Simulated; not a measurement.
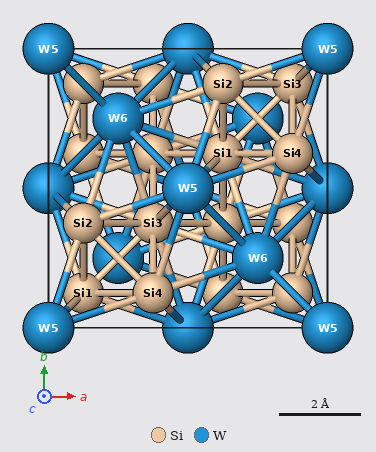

Solid Si2W (built on the cubic Laves (C15)_227 type) (coarse preliminary run), before the relaxation. Style: ball-and-stick. Shown: the conventional cell (4 times the calculation's cell), along the c axis. Lengths and directions refer to the drawn axes.

Case: cubic Laves (C15) type (Fd-3m, No. 227).

These are results of an electronic-structure code, DFT PBE, scalar-relativistic, plane waves, PAW, not measurements.

The input:
```yaml
crystal:
  lattice:
    - [0.0, 3.452651238, 3.452651238]
    - [3.452651238, 0.0, 3.452651238]
    - [3.452651238, 3.452651238, 0.0]
  atoms:
    - { symbol: Si, position: [0.625, 0.625, 0.625] }
    - { symbol: Si, position: [0.125, 0.625, 0.625] }
    - { symbol: Si, position: [0.625, 0.625, 0.125] }
    - { symbol: Si, position: [0.625, 0.125, 0.625] }
    - { symbol: W, position: [0.0, 0.0, 0.0] }
    - { symbol: W, position: [0.25, 0.25, 0.25] }
basis:
  ecutwfc: 420
kpoints:
  mp_grid: { grid: [4, 4, 4] }
hamiltonian:
  xc: pbe
scf:
  occupations: { method: gaussian, width: 0.1 }
  lower_state_search: "off"
output:
  forces: true
  stress: true
  eigenvalues: true
relax:
  adjacent_minimum: "off"
  f_tol: 0.04
  max_steps: 70
  cell: { stress_tol: 0.4 }
```

Run as
```bash
dft run input.yaml --threads 1 --pin off --max-ram 2560MiB --backend cpu --events-out ev --progress --plain --runs-dir out
```

Q: Where does the relaxation end?

A: After 2 accepted moves (3 points after the start) the energy has fallen by 9.8 meV per atom. All forces vanish by symmetry, so only the cell relaxes. The pressure goes from −6.45 to −0.05 GPa. The SCF was repeated once at an unchanged geometry on a basis and grid sized afresh for the cell, which shifted the energy by 0.1 meV per atom at most. The atoms keep their places relative to the cell (all moves are under 0.005 Å). Cell: a = b = c 6.905 → 6.826 Å (−1.2 %). Volume −3.4 %. Among the contacts that change: W5–W6 2.990 → 2.956 Å, Si1–W5 2.863 → 2.830 Å, Si1–Si2 2.441 → 2.413 Å. The space group stays Fd-3m (No. 227). The run took 4.3 s on 1 thread of Intel(R) Xeon(R) Platinum 8488C (Sapphire Rapids), with other jobs on the host, peak memory 0.38 GiB.

Final geometry:

```
Si W
1.0
     0.00000    3.41276    3.41276
     3.41276    0.00000    3.41276
     3.41276    3.41276    0.00000
Si W
4 2
Direct
  0.62500 0.62500 0.62500
  0.12500 0.62500 0.62500
  0.62500 0.62500 0.12500
  0.62500 0.12500 0.62500
  0.00000 0.00000 0.00000
  0.25000 0.25000 0.25000
```

After the run, drawn alike:

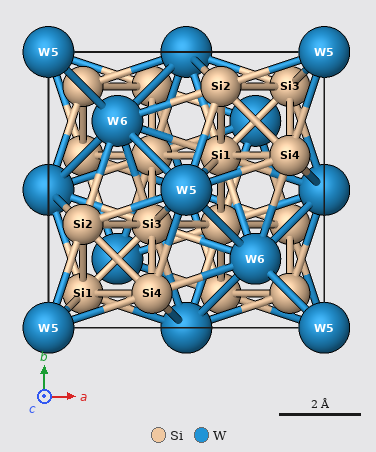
